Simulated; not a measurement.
System: cubic perovskite-type SrTiO₃, space group Pm-3m (No. 221), 5 atoms in the cell, relaxed with r2SCAN; unstrained, cubic a = 3.907 Å. The cell is strained biaxially in the xy plane; the length along z is relaxed again with r2SCAN. Points keep the names and reduced coordinates of the unstrained primitive cell. PBE, built-in PAW set, no spin polarisation, no spin-orbit coupling, 6×6×6 k mesh, 420 eV cutoff.

At 0 % the lowest conduction levels at the points plotted lie 1.88 eV (Γ), 2.05 eV (X [001]) and 2.05 eV (X [100]/[010]) above the valence top at R.

Q: How does each level move from −4 % to +5 %?

A: Γ goes from 1.84 through a maximum of 1.88 eV near 0 % to 1.67 eV, X [001] falls by 0.23 eV and X [100]/[010] falls by 0.17 eV. Straight lines through the points have slopes of −27 at X [001] and −20 at X [100]/[010] (meV for each 1 % of strain). The points bend away from straight lines by up to 0.04 eV, so these are means over the range. No slope is given for Γ, where the curve bends too much. The lowest is the one at Γ, over the whole range, so among these points the gap stays indirect.

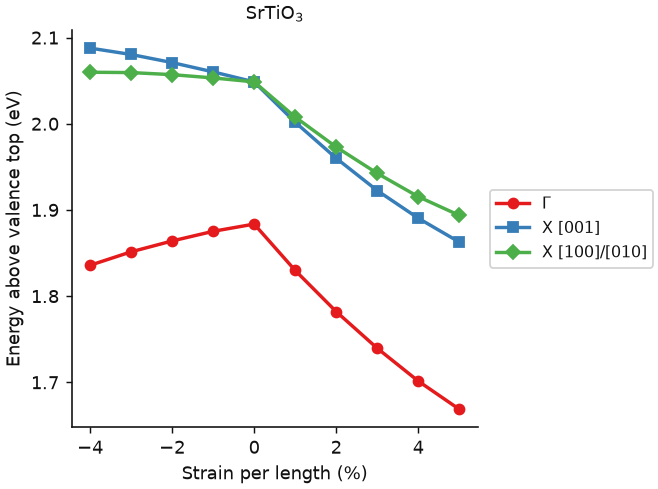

Lowest conduction level at each named k point, counted from the valence-band top at R. The names follow the standardised cell of this lattice; in reduced coordinates of the cell that was run, R is (0.5, 0.5, 0.5).

```
strain  Γ (eV)  X [001] (eV)  X [100]/[010] (eV)
  −4 %    1.84          2.09                2.06
  −3 %    1.85          2.08                2.06
  −2 %    1.86          2.07                2.06
  −1 %    1.88          2.06                2.05
   0 %    1.88          2.05                2.05
  +1 %    1.83          2.00                2.01
  +2 %    1.78          1.96                1.97
  +3 %    1.74          1.92                1.94
  +4 %    1.70          1.89                1.92
  +5 %    1.67          1.86                1.89
```

The strain splits the threefold valence top at R, and levels count from its highest part. LDA, GGA and most meta-GGA functionals understate gaps. The cell was built by a generator and needn't be a form met in nature. M [101]/[011] is left out: the lowest level there has a kink along the series, as when two levels cross.

Time and hardware: 10 timed runs behind this (PBE single point; inputs of 5 atoms) took 1.5 to 4.7 s of wall time each (median 1.7 s), on 2 threads of AMD EPYC 7R13 (Zen 3), where recorded. Some hosts were shared with other jobs. The program was a development build.
